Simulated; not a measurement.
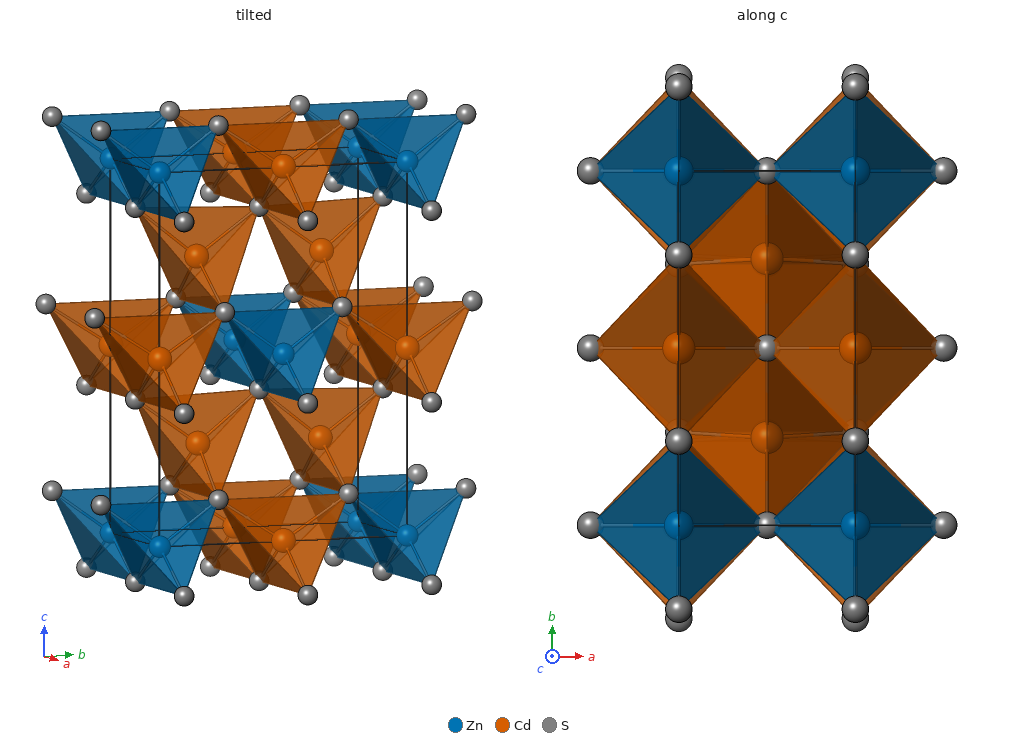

Crystal structure, polyhedral style, seen slightly off an axis and along the c axis. Thin lines show the conventional unit cell, with boundary atoms drawn in all their periodic places. Some atoms of the next cells are drawn as well.

ZnCd3S4, space group Amm2 (No. 38), a = 4.096 Å, b = 8.218 Å, c = 11.631 Å, α = 90.00°, β = 90.00°, γ = 90.00°. Starting structure: a structure type filled with these elements by a generator (whether the compound takes this form wasn't checked). Earlier steps of the study, as a rule a relaxation of our own, may have changed the cell and positions, so they can lie some per cent off the listed ones. The program was used for an electronic-structure calculation on it.

This one geometry was computed with an electronic-structure code (DFT, plane waves, PAW) at three levels of theory: r2SCAN, PBE and PBEsol.

### Which level gives the highest pressure at this volume, and what does that say about its equilibrium volume?

Highest: PBE (0.0 GPa), which points to the largest equilibrium volume. Lowest, with the smallest volume: PBEsol (-3.0 GPa). Levels within 0.5 GPa of each other can't be told apart.

### How does the band gap change with the level of theory?

PBEsol: a gap of 1.00 eV, direct; PBE: a gap of 1.13 eV, direct; r2SCAN: a gap of 1.59 eV, direct.

### Collect the results in a table.

| level | cutoff (eV) | k-mesh of the run's cell | gap (eV) | pressure (GPa) |
| --- | --- | --- | --- | --- |
| r2SCAN | 500 | 8×4×4 | 1.59 | -1.6 |
| PBE | 420 | 8×4×4 | 1.13 | 0.0 |
| PBEsol | 420 | 8×4×4 | 1.00 | -3.0 |

Gaps are taken on the k-mesh, the band path or extra points of each run.

Wall times with 8 atoms in the input: PBEsol single point, 98 s; PBE single point, 1.7 min; r2SCAN single point, 2.3 min. They ran on 4 threads of Arm Neoverse V1. Launch command: `dft run input.yaml --threads 4 --pin off --max-ram 8192MiB --backend cpu --events-out ev --progress --plain --runs-dir out`. This isn't a like-for-like benchmark. The hosts were shared with other jobs. The program was a development build.
